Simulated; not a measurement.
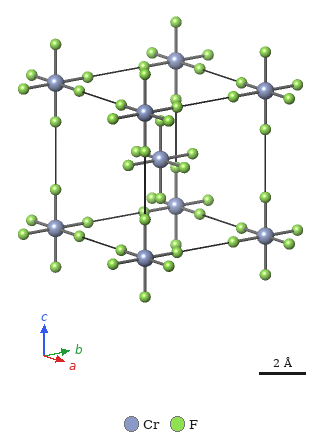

Lattice vibrations of crystalline CrF6 (a generated structure), space group Im-3m (No. 229), at the zone centre. The picture is a ball-and-stick view of the conventional cell (2 times the calculation's cell), seen from a free direction. Lengths and directions refer to the drawn axes.

The calculation used DFT PBE, scalar-relativistic, plane waves, PAW.

Input
```yaml
crystal:
  lattice:
    - [-3.2758457922, 3.2758457922, 3.2758457922]
    - [3.2758457922, -3.2758457922, 3.2758457922]
    - [3.2758457922, 3.2758457922, -3.2758457922]
  atoms:
    - { symbol: Cr, position: [0.0, 0.0, 0.0] }
    - { symbol: F, position: [0.0, 0.2663203619, 0.2663203619] }
    - { symbol: F, position: [0.0, 0.7336796381, 0.7336796381] }
    - { symbol: F, position: [0.2663203619, 0.0, 0.2663203619] }
    - { symbol: F, position: [0.7336796381, 0.0, 0.7336796381] }
    - { symbol: F, position: [0.2663203619, 0.2663203619, 0.0] }
    - { symbol: F, position: [0.7336796381, 0.7336796381, 0.0] }
basis:
  ecutwfc: 420
kpoints:
  mp_grid: { grid: [6, 6, 6] }
hamiltonian:
  xc: pbe
scf:
  occupations: { method: fixed }
output:
  eigenvalues: true
phonons:
  method: dfpt
  dielectric: true
  rigid_motions: translations
  eigenvectors: true
  qmesh: [2, 2, 2]
  temperatures: { t_max: 1000, t_step: 100 }
  qpath:
    path:
      - [[0.0, 0.0, 0.0], [0.5, -0.5, 0.5], [0.0, 0.0, 0.5], [0.0, 0.0, 0.0], [0.25, 0.25, 0.25], [0.5, -0.5, 0.5]]
      - [[0.25, 0.25, 0.25], [0.0, 0.0, 0.5]]
    npoints: 8
```

Run as
```bash
dft run input.yaml --threads 1 --pin off --max-ram 2048MiB --backend cpu --events-out ev --progress --plain --runs-dir out
```

Frequencies are those without the non-analytic (LO–TO) term.

### List the optical modes.

The calculation's cell holds 7 atoms, so there are 18 optical modes, in 7 levels. The optical modes span T₁g + T₂u + 2T₁u + T₂g + E_g + A₁g. One level is unstable (imaginary frequency).

```json
{"level": "1", "symmetry": "T₁g", "frequency (cm⁻¹)": "19i", "activity": "silent"}
{"level": "2", "symmetry": "T₂u", "frequency (cm⁻¹)": "150", "activity": "silent"}
{"level": "3", "symmetry": "T₁u", "frequency (cm⁻¹)": "321", "activity": "infrared-active"}
{"level": "4", "symmetry": "T₂g", "frequency (cm⁻¹)": "347", "activity": "Raman-active"}
{"level": "5", "symmetry": "E_g", "frequency (cm⁻¹)": "565", "activity": "Raman-active"}
{"level": "6", "symmetry": "A₁g", "frequency (cm⁻¹)": "666", "activity": "Raman-active"}
{"level": "7", "symmetry": "T₁u", "frequency (cm⁻¹)": "700", "activity": "infrared-active"}
```

The modes drawn as arrows (one member of each degenerate set), 6 of the levels:

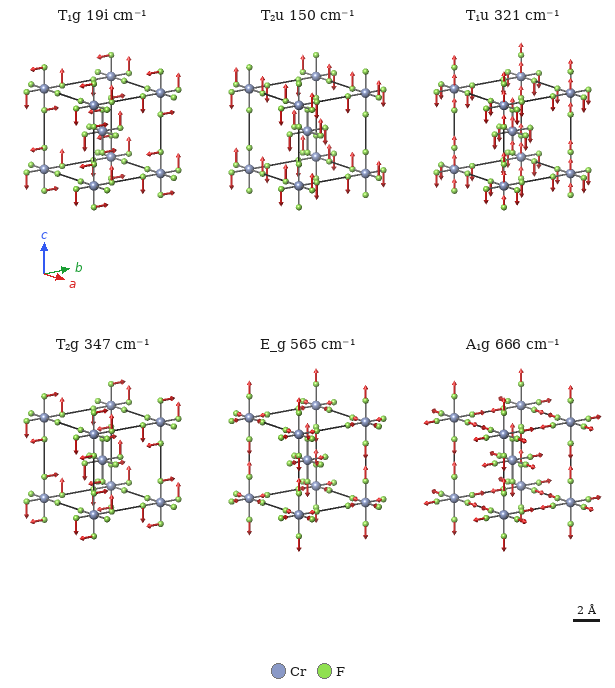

The PBE phonon run behind this took 8.2 min on one thread of Intel Xeon Platinum 8488C (Sapphire Rapids), with a peak memory of 1.5 GiB. The host was shared, so the time is rough. The program was a development build.
